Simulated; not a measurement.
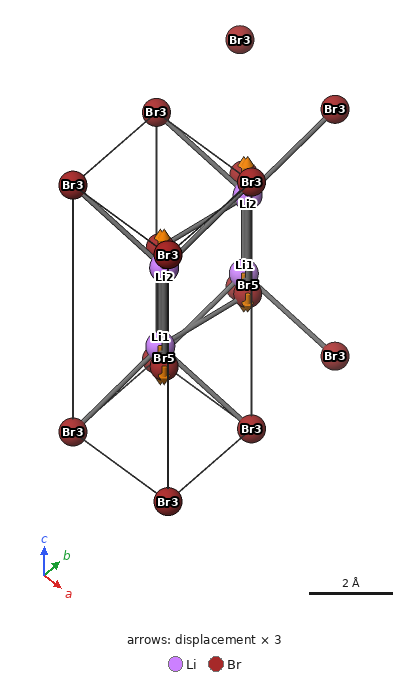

This is a relaxation of crystalline Li$_{2}$Br$_{3}$ (built on the A-type sesquioxide_164 type) (coarse preliminary run). The starting structure is drawn; orange arrows show the displacements (the part carried along by the change of the cell is left out), magnified 3 times.

A ball-and-stick model of the cell of the calculation, repeated 1 × 2 × 1 with one cell outlined, seen from a free direction.

Case: A-type sesquioxide type (P-3m1, No. 164).

All numbers below come from DFT PBE, scalar-relativistic, plane waves, PAW.

The input:
```yaml
crystal:
  lattice:
    - [4.3470211208, 0.0, 0.0]
    - [-2.1735105604, 3.7646307214, 0.0]
    - [0.0, 0.0, 6.7632587489]
  atoms:
    - { symbol: Li, position: [0.3333333333, 0.6666666667, 0.245] }
    - { symbol: Li, position: [0.6666666667, 0.3333333333, 0.755] }
    - { symbol: Br, position: [0.0, 0.0, 0.0] }
    - { symbol: Br, position: [0.3333333333, 0.6666666667, 0.645] }
    - { symbol: Br, position: [0.6666666667, 0.3333333333, 0.355] }
basis:
  ecutwfc: 420
kpoints:
  mp_grid: { grid: [6, 6, 4] }
hamiltonian:
  xc: pbe
scf:
  occupations: { method: gaussian, width: 0.1 }
  lower_state_search: "off"
output:
  forces: true
  stress: true
  eigenvalues: true
relax:
  adjacent_minimum: "off"
  f_tol: 0.04
  max_steps: 70
  cell: { stress_tol: 0.4 }
```

Run as
```bash
dft run input.yaml --threads 1 --pin off --max-ram 2560MiB --backend cpu --events-out ev --progress --plain --runs-dir out
```

What did the optimiser do to the structure, and how much energy did it gain?

The energy falls by 101 meV per atom in 8 accepted moves (10 points after the start). Largest force component: 0.63 eV/Å at the start, 0.018 eV/Å at the end. Pressure: 3.47 GPa at the start and 0.15 GPa at the end. At 2 points the geometry stayed and the basis and grid were re-selected for the new cell (energy shift of 3.6 meV per atom at most each time). The largest moves relative to the cell, 0.36 Å, are those of Li1 and Li2. Li2 goes along +c. By element the largest moves are Li 0.36 Å, Br 0.17 Å. The drawn cell changes as follows: a = b 4.347 → 4.031 Å (−7.3 %), c 6.763 → 8.488 Å (+25.5 %); the volume changes by +7.9 %. Among the contacts that change: Li1–Br4 2.705 → 3.927 Å, Br4–Br5 3.185 → 3.647 Å, Li1–Br3 3.007 → 2.894 Å, Li1–Br5 2.618 → 2.583 Å. Near contacts open: Li1–Br4 (2.71 → 3.93 Å), Li2–Br5 (2.71 → 3.93 Å). Bond angles that change, for instance: Br5–Li1–Br5 112.3° → 102.6°, Li1–Br5–Li1 112.3° → 102.6°, Br3–Li1–Br5 75.9° → 84.0°. The space group stays P-3m1 (No. 164). The run took 47 s on 1 thread of Arm Neoverse V1 (shared host), peak memory 0.37 GiB.

Limits of the set-up: an odd number of electrons was run without spin polarisation, which fails if the electron would localise.
